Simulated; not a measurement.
# Single-point calculation of Gd2SeO2 (part 2 of 2)

The same run, continued: Gd2SeO2 (5 atoms in the cell); DFT LDA+U, scalar-relativistic, plane waves, PAW, Ueff = 1 eV on Gd atom 1 f; Ueff = 1 eV on Gd atom 2 f, spin-polarised; cutoff 420 eV, 6×6×3 k-mesh, Gaussian smearing of 0.05 eV, collinear spins. The structure was built on a prototype by a generator; it need not be a known phase. It belongs to a series of runs on one base structure; here: antiferromagnetic start, free.

Geometry of the input (Å; fractional positions):
```
3.9227  0.0000  0.0000
-1.9614  3.3972  0.0000
0.0000  0.0000  6.6813
Gd 0.3333  0.6667  0.2800
Gd 0.6667  0.3333  0.7200
O  0.3333  0.6667  0.6300
O  0.6667  0.3333  0.3700
Se 0.0000  0.0000  0.0000
```

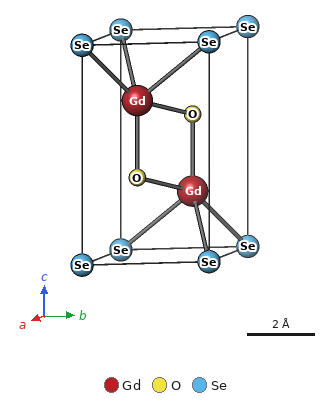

*The structure as given in the input (ball-and-stick view of the cell of the calculation, seen slightly off an axis).*

**Log, continued**
```
SCF iter   1: F=—  HF=-24754.180035 eV  |F-HF|=—  |Δ(HF+E_count)|=         —  Δρ=1.98e-1 (↑1.98e-1 ↓1.98e-1)  dr2=2.37e1  dr2_m=2.76e1  M=-0.000 μB ∫|m|=13.001 μB  β_m=1.00  ethr=3.10e-3  ⟨swp⟩=5.1  Hψ=5504  notcnv=0  defer=3
preconditioner: auto → Resta (q_TF=auto, 2.582 Å⁻¹)  ε∞=7.0  [insulator: Δε(μ)=0.310 eV  Ē_g=11.342 eV  σ=0.050 eV  W_gap=1.00  n_scr=22 (ndim 8)  ℏωp=27.8 eV  f_vac=0.000  D(μ)=0.00/eV (n_scr^D=0)  ε∞_Penn≈7.0]
spin=Collinear: Resta preconditioning applied to the charge; magnetization (m = ρ↑ − ρ↓) channel mixes plain (no charge-response kernel on spin).
SCF iter   2: F=—  HF=-24751.982081 eV  |F-HF|=—  |Δ(HF+E_count)|=    2.20e0  Δρ=8.05e-2 (↑8.05e-2 ↓8.05e-2)  dr2=2.80e0  dr2_m=4.42e0  M=0.000 μB ∫|m|=14.072 μB  β_m=1.00  ethr=3.10e-3  ⟨swp⟩=4.8  Hψ=3772  notcnv=0  defer=242
SCF iter   3: F=—  HF=-24751.297784 eV  |F-HF|=—  |Δ(HF+E_count)|=   6.84e-1  Δρ=1.88e-2 (↑1.88e-2 ↓1.88e-2)  dr2=8.64e-1  dr2_m=2.27e-2  M=0.000 μB ∫|m|=14.061 μB  β_m=1.00  ethr=3.10e-3  ⟨swp⟩=3.0  Hψ=3216  notcnv=0  defer=254
SCF iter   4: F=—  HF=-24754.841866 eV  |F-HF|=—  |Δ(HF+E_count)|=    3.54e0  Δρ=1.32e-2 (↑1.32e-2 ↓1.32e-2)  dr2=6.17e-1  dr2_m=5.35e-3  M=0.000 μB ∫|m|=13.884 μB  β_m=0.30  ethr=1.35e-3  ⟨swp⟩=4.0  Hψ=3417  notcnv=0  defer=268
SCF iter   5: F=—  HF=-24756.394044 eV  |F-HF|=—  |Δ(HF+E_count)|=    1.55e0  Δρ=6.53e-3 (↑6.53e-3 ↓6.53e-3)  dr2=6.51e-2  dr2_m=2.23e-2  M=0.000 μB ∫|m|=14.049 μB  β_m=1.00  ethr=9.64e-4  ⟨swp⟩=3.4  Hψ=3326  notcnv=0  defer=260
SCF iter   6: F=—  HF=-24757.145263 eV  |F-HF|=—  |Δ(HF+E_count)|=   7.51e-1  Δρ=4.66e-3 (↑4.66e-3 ↓4.66e-3)  dr2=8.25e-2  dr2_m=7.15e-4  M=0.000 μB ∫|m|=14.070 μB  β_m=0.30  ethr=1.02e-4  ⟨swp⟩=3.2  Hψ=3318  notcnv=0  defer=248
SCF iter   7: F=—  HF=-24757.538379 eV  |F-HF|=—  |Δ(HF+E_count)|=   3.93e-1  Δρ=1.46e-3 (↑1.46e-3 ↓1.46e-3)  dr2=4.88e-3  dr2_m=4.66e-4  M=0.000 μB ∫|m|=14.045 μB  β_m=0.30  ethr=1.02e-4  ⟨swp⟩=3.3  Hψ=2764  notcnv=0  defer=248
Mixer restart at iter 7: flushing history
spin-set hold released at iteration 7 (site moments contracting): the magnetisation degrees of freedom join the quasi-Newton model from the next iteration; the mixer history was flushed
SCF iter   8: F=—  HF=-24757.752937 eV  |F-HF|=—  |Δ(HF+E_count)|=   2.15e-1  Δρ=1.01e-3 (↑1.01e-3 ↓1.01e-3)  dr2=1.72e-3  dr2_m=4.53e-4  M=0.000 μB ∫|m|=14.045 μB  β_m=0.65  ethr=7.62e-6  ⟨swp⟩=2.2  Hψ=3046  notcnv=0  defer=256
SCF iter   9: F=—  HF=-24757.968553 eV  |F-HF|=—  |Δ(HF+E_count)|=   2.16e-1  Δρ=1.11e-3 (↑1.11e-3 ↓1.11e-3)  dr2=3.07e-3  dr2_m=1.55e-4  M=0.000 μB ∫|m|=14.046 μB  β_m=0.65  ethr=2.68e-6  ⟨swp⟩=3.0  Hψ=2744  notcnv=0  defer=256
Mixer restart at iter 9: flushing history
SCF iter  10: F=—  HF=-24757.972003 eV  |F-HF|=—  |Δ(HF+E_count)|=         —  Δρ=2.78e-4 (↑2.78e-4 ↓2.78e-4)  dr2=1.79e-4  dr2_m=4.28e-5  M=0.000 μB ∫|m|=14.047 μB  β_m=0.65  ethr=2.68e-6  ⟨swp⟩=2.0  Hψ=1982  notcnv=0  defer=256
SCF iter  11: F=—  HF=-24757.973891 eV  |F-HF|=—  |Δ(HF+E_count)|=   1.89e-3  Δρ=1.28e-4 (↑1.28e-4 ↓1.28e-4)  dr2=6.17e-5  dr2_m=6.11e-6  M=0.000 μB ∫|m|=14.047 μB  β_m=0.82  ethr=2.80e-7  ⟨swp⟩=2.0  Hψ=2046  notcnv=0  defer=256
SCF iter  12: F=—  HF=-24757.974178 eV  |F-HF|=—  |Δ(HF+E_count)|=   2.87e-4  Δρ=1.47e-4 (↑1.47e-4 ↓1.47e-4)  dr2=7.74e-5  dr2_m=2.34e-7  M=0.000 μB ∫|m|=14.047 μB  β_m=0.63  ethr=9.64e-8  ⟨swp⟩=2.0  Hψ=2522  notcnv=0  defer=258
SCF iter  13: F=—  HF=-24757.974152 eV  |F-HF|=—  |Δ(HF+E_count)|=   2.65e-5  Δρ=3.19e-5 (↑3.19e-5 ↓3.19e-5)  dr2=9.55e-6  dr2_m=2.34e-8  M=0.000 μB ∫|m|=14.047 μB  β_m=0.81  ethr=9.64e-8  ⟨swp⟩=2.0  Hψ=2064  notcnv=0  defer=258
SCF iter  14: F=—  HF=-24757.974152 eV  |F-HF|=—  |Δ(HF+E_count)|=   2.28e-7  Δρ=1.77e-5 (↑1.77e-5 ↓1.77e-5)  dr2=9.15e-7  dr2_m=1.46e-8  M=0.000 μB ∫|m|=14.047 μB  β_m=0.67  ethr=1.49e-8  ⟨swp⟩=2.1  Hψ=1966  notcnv=0  defer=258
iter 15 met the thresholds in force, and the SCF goes on: an eigenvalue changes by 0.52 meV, over its tolerance of 0.50 meV (output.eigenvalues, Limitations)
SCF iter  15: F=-24757.974152 eV  HF=-24757.974152 eV  |F-HF|=2.66e-8  |Δ(HF+E_count)|=   2.89e-7  Δρ=4.00e-6 (↑3.99e-6 ↓4.00e-6)  dr2=6.19e-8  dr2_m=2.50e-9  M=0.000 μB ∫|m|=14.047 μB  β_m=0.82  ethr=1.56e-10  ⟨swp⟩=15.4  Hψ=13022  notcnv=0
iter 16 met the thresholds in force, and the SCF goes on: an eigenvalue changes by 0.19 meV, over its tolerance of 0.07 meV (output.eigenvalues, Limitations)
SCF iter  16: F=-24757.974152 eV  HF=-24757.974152 eV  |F-HF|=5.62e-9  |Δ(HF+E_count)|=  6.80e-10  Δρ=1.64e-6 (↑1.64e-6 ↓1.64e-6)  dr2=9.65e-9  dr2_m=5.98e-10  M=0.000 μB ∫|m|=14.047 μB  β_m=1.00  ethr=9.67e-11  ⟨swp⟩=6.5  Hψ=9182  notcnv=0
Mixer restart at iter 16: flushing history
SCF iter  17: F=-24757.974152 eV  HF=-24757.974152 eV  |F-HF|=2.29e-8  |Δ(HF+E_count)|=   7.44e-9  Δρ=2.39e-6 (↑2.38e-6 ↓2.39e-6)  dr2=1.77e-8  dr2_m=3.44e-11  M=0.000 μB ∫|m|=14.047 μB  ethr=1.51e-11  ⟨swp⟩=6.3  Hψ=9031  notcnv=0
SCF 1 converged in 17 iterations: F = -24757.974152 eV  dr2 = 1.77e-8
  greatest PAW one-centre occupation: 1.000 electrons in one spin orbital (limit 2), on the Se atom at site 4 (counted from 0), in its partial waves of l = 2
SCF converged after 17 iterations
an eigenvalue changed by more than its tolerance at an iteration that met the thresholds in force, so the SCF went on 2 times, its first undamped step at iteration 16: the last check found none over its tolerance
Magnetization: 0.0000 μB (32.0000 up, 32.0000 down)
Absolute magnetization: 14.0485 μB (∫|ρ↑−ρ↓|, with the PAW one-centre terms)
Spin contamination: 7.0101 ħ² per cell (⟨S²⟩ above its minimum at these occupations)
Per-site moments (μB) at R_I (Å): [(6.809225283869657, 0.9646198181812501), (-6.809225308443942, 0.9646198181812499), (0.004089987714403801, 0.9646198181812501), (-0.004089963769131685, 0.9646198181812499), (1.5874717268183228e-8, 1.2117300056400888)]
Free energy (F): -24757.974152 eV
Harris-Foulkes:  -24757.974152 eV  (|F-HF|=2.29e-8)
Internal energy: -24757.974152 eV  (E = F + TS)
E sigma→0 (E₀):  -24757.974152 eV
Fermi energy:    12.382895 eV
--- Per-component energies (eV) ---
  E_band       = -321.034896
  E_kinetic    = 1277.235053
  E_local      = -6701.476613  (includes V_loc(G=0)·N_el)
  E_nonlocal   = 99.956721
  E_hartree    = 2940.553319
  E_xc         = -715.493949
  E_vxc        = -795.389142  (∫ρ·V_xc dr)
  E_hubbard    = 0.112201  (on-site DFT+U / exact-exchange correction)
  E_vhub       = -6.873520  (the Hubbard potential's part of the band-sum identity)
  E_paw        = -14611.584065  (= ΣΔE_a)
  E_vpaw       = -75.607360  (= ΣTr[D̂ρ^β])
  E_aug_tail   = 0.004405  (compensation charges beyond the density's cutoff)
  E_ewald      = -7052.250495
  E_core_change = 4.969272  (= ΣΔE_core)
  E_smearing   = -0.000000  (= −TS)
  E_closure    = 0.000000  (closes the sum)
  Σ components = -24757.974152   (vs F -24757.974152, Δ=0.00e0)
--- Specified on-site occupations, and those of the state reported ---
  electrons in the specified blocks: 13.8600 specified, 14.1958 found
  site 0 (l=f) ↑: largest change of an orbital's occupation 0.0297; electrons 6.7900 specified, 6.9919 found; spectral distance 0.0764
  site 1 (l=f) ↓: largest change of an orbital's occupation 0.0297; electrons 6.7900 specified, 6.9919 found; spectral distance 0.0764
  site 1 (l=f) ↑: largest change of an orbital's occupation 0.0096; electrons 0.1400 specified, 0.1060 found; spectral distance 0.0197
  site 0 (l=f) ↓: largest change of an orbital's occupation 0.0096; electrons 0.1400 specified, 0.1060 found; spectral distance 0.0197
--- Forces (eV/Å), atoms counted from 1 ---
  atom   1  Gd     0.00000000    -0.00000000     1.36784425
  atom   2  Gd    -0.00000000     0.00000000    -1.36784416
  atom   3  O      0.00000000    -0.00000000    -0.07927053
  atom   4  O      0.00000000     0.00000000     0.07927036
  atom   5  Se     0.00000000    -0.00000000     0.00000040
  max |Σ_I F_I| component: 3.23e-7 eV/Å
--- Stress (GPa, compression-positive) ---
       -7.596782      -0.000000       0.000000
       -0.000000      -7.596782       0.000000
       -0.000000       0.000000      -4.447965
  P = ⅓ Tr σ = -6.5472 GPa (-65.472 kbar)
--- Band table (eV; the first three rows and the last of 34) ---
  k-point 0 ↑: bands = ["-34.7964", "-34.7964", "-34.7934", "-34.7819", "-34.7819", "-32.0769", "-29.1860", "-9.8583", "-9.4425", "-9.4425", "-7.7756", "-7.3004", "-7.3004", "-4.9824", "-4.7962", "-0.2736", "7.4819", "7.5904", "7.5904", "7.7188", "7.7513", "7.7513", "7.9074", "8.1405", "8.1570", "8.1570", "8.4527", "8.4527", "8.5349", "10.8733", "11.1504", "11.1504", "13.5390", "13.8719", "13.8719", "13.9083", "13.9378", "13.9591", "13.9591", "14.7327", "15.2053", "15.2053", "15.6502", "17.1388", "17.1388", "17.3765", "18.0762"]
  k-point 1 ↑: bands = ["-34.7964", "-34.7964", "-34.7934", "-34.7819", "-34.7819", "-32.0769", "-29.1861", "-9.8396", "-9.4424", "-9.4424", "-7.8387", "-7.3004", "-7.3004", "-4.9832", "-4.6932", "-0.3800", "7.5793", "7.5793", "7.6124", "7.7102", "7.7745", "7.7745", "7.8960", "7.9074", "7.9950", "7.9950", "8.5920", "8.5920", "9.1264", "10.1948", "11.2253", "11.2253", "13.6950", "13.8472", "13.8472", "13.8638", "13.9378", "13.9787", "13.9787", "14.9409", "15.4953", "15.4953", "16.1846", "16.6392", "16.6392", "17.4066", "17.9126"]
  k-point 2 ↑: bands = ["-34.7965", "-34.7964", "-34.7934", "-34.7819", "-34.7818", "-32.0721", "-29.1795", "-9.8481", "-9.6047", "-9.4643", "-7.7739", "-7.5763", "-7.3288", "-4.7502", "-4.5502", "-0.2570", "7.2495", "7.6098", "7.6133", "7.7107", "7.7797", "7.8000", "7.8711", "7.9205", "8.2606", "8.2649", "8.5234", "8.7197", "9.1166", "10.1510", "10.7326", "10.8671", "13.6227", "13.8408", "13.8562", "13.9197", "13.9206", "13.9653", "13.9906", "14.9610", "15.4324", "15.7678", "16.6869", "16.8720", "16.9598", "17.3452", "18.0978"]
  k-point 16 ↓: bands = ["-34.7967", "-34.7966", "-34.7932", "-34.7817", "-34.7817", "-32.0553", "-29.1564", "-10.0621", "-9.7309", "-9.6824", "-8.2050", "-7.6258", "-7.5951", "-4.2009", "-3.8897", "-0.0189", "7.3120", "7.4598", "7.6941", "7.7878", "7.8479", "7.8508", "7.8514", "7.9715", "8.0343", "8.1388", "8.9088", "9.2891", "9.3058", "9.9207", "9.9498", "10.1198", "13.7333", "13.7699", "13.8440", "13.8547", "13.8919", "13.9990", "14.0680", "14.5420", "15.7610", "16.6569", "17.1157", "17.5395", "17.6685", "17.7008", "18.8657"]
Occupation matrices written to [file]
--- Löwdin populations: 5 sites ---
  site symbol       q [e]    m [muB]
     0     Gd     17.2045     6.9817
     1     Gd     17.2045    -6.9817
     2      O      6.5845    -0.0000
     3      O      6.5845     0.0000
     4     Se     16.3214     0.0000
  spilling = 0.001571 (of n_electrons = 64.000000)
--- Occupation matrices: 2 shells (run DFT+U table (all-electron-ortho-atomic); ε = 8.61e-4) ---
  Gd0 f_4F: site group C3v (3m)
  Gd0 f_4F up     Tr n = 6.9919  λ = 0.997 0.999 0.999 0.999 0.999 0.999 1.000  [y(3x2-y2) 0.69 A1(1.00) | 6× xz2 0.17 E(0.67)]
  Gd0 f_4F dn     Tr n = 0.1060  λ = 0.010 0.012 0.012 0.012 0.016 0.016 0.028  [x(x2-3y2) 1.00 A2(1.00) | 3× xz2 0.18 E(0.67) | 2× z(x2-y2) 0.27 E(1.00) | z3 0.50 A1(1.00)]
  specified occupation → Gd0 f_4F up: matrix, ‖Δ‖_F = 0.0764, Tr Δ = -0.2019, displaced = 0.1010, d_λ = 0.0764; orbital distance = 0.0000
  specified occupation → Gd0 f_4F dn: matrix, ‖Δ‖_F = 0.0197, Tr Δ = +0.0340, displaced = 0.0250, d_λ = 0.0197; orbital distance = 0.0000
  Gd1 f_4F: site group C3v (3m)
  Gd1 f_4F up     Tr n = 0.1060  λ = 0.010 0.012 0.012 0.012 0.016 0.016 0.028  [x(x2-3y2) 1.00 A2(1.00) | 3× xz2 0.18 E(0.67) | 2× z(x2-y2) 0.27 E(1.00) | z3 0.50 A1(1.00)]
  Gd1 f_4F dn     Tr n = 6.9919  λ = 0.997 0.999 0.999 0.999 0.999 0.999 1.000  [y(3x2-y2) 0.69 A1(1.00) | 6× xz2 0.17 E(0.67)]
  specified occupation → Gd1 f_4F up: matrix, ‖Δ‖_F = 0.0197, Tr Δ = +0.0340, displaced = 0.0250, d_λ = 0.0197; orbital distance = 0.0000
  specified occupation → Gd1 f_4F dn: matrix, ‖Δ‖_F = 0.0764, Tr Δ = -0.2019, displaced = 0.1010, d_λ = 0.0764; orbital distance = 0.0000
  Tr n, λ and their labels are of the run-group-symmetrised matrices; stabiliser: 12 of 24 elements of G0×{1,Θ} (closed), max defect 3.7e-8 at τ = 1.8e-4
```

**Results in brief**

```csv
quantity,value
outcome,converged
space group (tolerance 0.01 Å),P-3m1 (164)
electrons treated,64
free energy,−24757.9742 eV
Fermi energy,12.383 eV
gap on the k-point mesh,2.31 eV
net moment of the cell,0.00 μB
integrated absolute moment,14.05 μB
pressure,−6.55 GPa
largest force (length of the vector),1.368 eV/Å
hardware,"4 threads of Arm Neoverse V1, 24 GiB of memory available, shared host"
wall time,11 s (CPU time 44 s)
peak memory,0.51 GiB
```

**Notes**

DFT+U on an f shell has many self-consistent states, and spin–orbit coupling is left out here. The cell is under a tension of 6.5 GPa at this level, so it is not at its volume of zero pressure.
